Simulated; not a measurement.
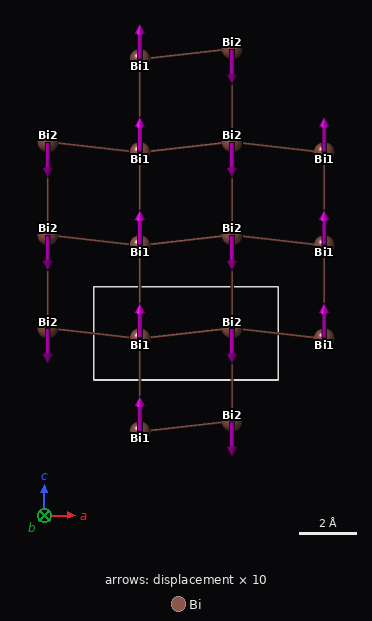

This is a relaxation of solid Bi (a generated structure, set up in Pmma). The starting structure is drawn; purple arrows show the displacements (the part carried along by the change of the cell is left out), magnified 10 times.

Style: ball-and-stick. Shown: the cell of the calculation, repeated 1 × 1 × 3 with one cell outlined, along the b axis.

All numbers below come from an electronic-structure code, DFT PBE, scalar-relativistic, plane waves, PAW. Set-up: plane-wave cutoff 420 eV; k-point mesh 10 × 18 × 16; occupations gaussian; smearing width 0.1 eV; no spin polarisation; cell relaxed at fixed volume; force threshold 0.01 eV/Å; at most 30 steps.

Q: What did the optimiser do to the structure, and how much energy did it gain?

A: The largest moves relative to the cell, 0.13 Å, are those of Bi1 and Bi2. Bi1 goes along +c. The drawn cell changes at constant volume: a 6.578 → 6.613 Å (+0.5 %), b 3.302 → 3.299 Å (−0.1 %), c 3.323 → 3.309 Å (−0.4 %). Some distances before and after: Bi1–Bi1 3.323 → 3.309 Å. Among the angles between lasting bonds that change: Bi1–Bi2–Bi1 166.9° → 176.1°, Bi1–Bi2–Bi2 83.5° → 88.0°, Bi1–Bi2–Bi2 96.5° → 92.0°. The space group stays Pmma (No. 51). Over 3 accepted moves (4 points after the start) the energy falls by 0.6 meV per atom. The largest force component goes from 0.01 to 0.00087 eV/Å. Pressure: −1.27 GPa at the start and −1.15 GPa at the end. The SCF was repeated once at an unchanged geometry on a basis and grid sized afresh for the cell, which shifted the energy by less than 0.05 meV per atom at most.

Timing: the PBE fixed-volume relaxation behind this (2 atoms in its input) needed 1.8 min (wall time) on one thread of Intel Xeon 6975P-C (Granite Rapids), with a peak memory of 0.86 GiB. Launch command: `dft run input.yaml --threads 1 --pin off --max-ram 2560MiB --backend cpu --events-out ev --progress --plain --runs-dir out`. The host was shared with other jobs. The program was a development build.
